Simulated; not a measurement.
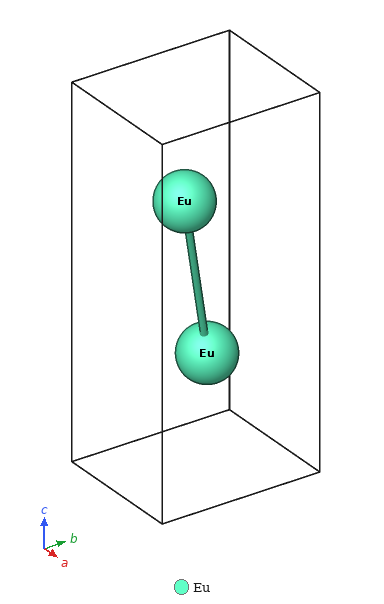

Ball-and-stick drawing of the structure, looking slightly off an axis. The conventional unit cell is outlined; an atom on or near a face, edge or corner is repeated at each equivalent position. Cell: a = 3.70 Å, b = 3.70 Å, c = 5.80 Å, α = 90.00°, β = 90.00°, γ = 120.00°.

Note that this is a generated cell, made by putting these elements into a known structure type (the compound may or may not exist in this form), and that it hasn't been relaxed. It was run through an electronic-structure code as a DFT input.

What structure is drawn here?

The element is europium. The atoms follow space group P6_3/mmc (No. 194); the Bravais lattice is primitive hexagonal. Type of structure: hexagonal close-packed (Mg type). The cell holds two atoms. Each Eu is bonded to twelve Eu in an anticuboctahedral arrangement at about 3.6 to 3.7 Å. The bonds build a three-dimensional framework.

Level of theory: DFT, PAW plane waves, PBE+U. Settings were wavefunction cutoff 420 eV, k-points about 0.28 Å⁻¹ apart, cold smearing of 0.14 eV, U_eff = 2.07 eV on Eu f, collinear spins.

Which atoms carry magnetic moments in this run, and how do they order?

The state reached is ferromagnetic. Sizes: Eu 7.2 μB; net moment 15.4 μB in the run's cell of 2 atoms.

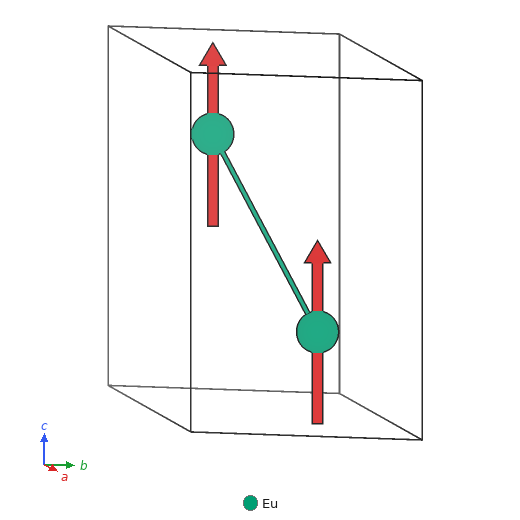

Site moments above 0.25 μB as arrows, small induced ones on non-metal atoms left out (red along the largest or up, blue against, purple across). The run's cell of 2 atoms is drawn, so axes and origin can differ from the first picture.

What does the calculation say: metal or gapped?

No gap: in this calculation bands cross the Fermi level.

Are forces and stress small enough to call this relaxed?

No. All forces vanish to within 0.01 eV/Å. The pressure is 5.1 GPa, so the cell would expand.

The run behind this (2 atoms in its input) took 15 s of wall time on one thread (processor not recorded). The program was a development build.
